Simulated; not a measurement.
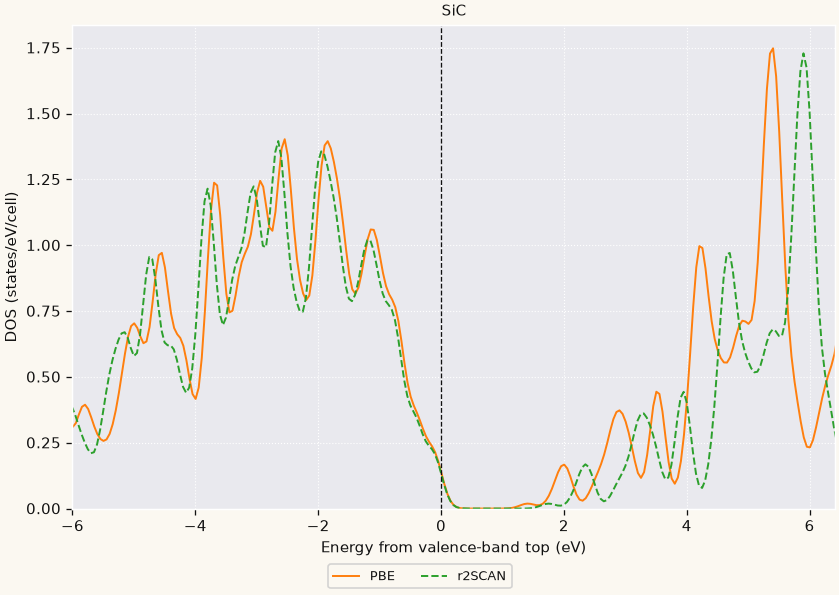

Total densities of states of SiC, space group F-43m, 2 atoms in the cell, zincblende type, hydrostatic strain +2.0%, by two methods on the same cell. The curves are built from the levels of the k mesh with Gaussians 0.3 eV wide, which also blur the band edges. Each is counted from its own valence-band top.

What changes from one method to the other?

PBE gives a gap of 1.41 eV and r2SCAN gives a gap of 1.75 eV.

Settings. PBE: DFT, PBE, plane waves, PAW, no spin polarisation, 10×10×10 k mesh, 420 eV cutoff, Fermi-Dirac smearing of 0.02 eV. r2SCAN: DFT, r2SCAN, plane waves, PAW, no spin polarisation, 10×10×10 k mesh, 500 eV cutoff.

Wall times with 2 atoms in the input: PBE single point, 0.8 s; r2SCAN single point, 1.6 s. They ran on 2 threads of AMD EPYC 7R13 (Zen 3). Each time covers all that its run computed. The hosts were shared, and the program was a development build.
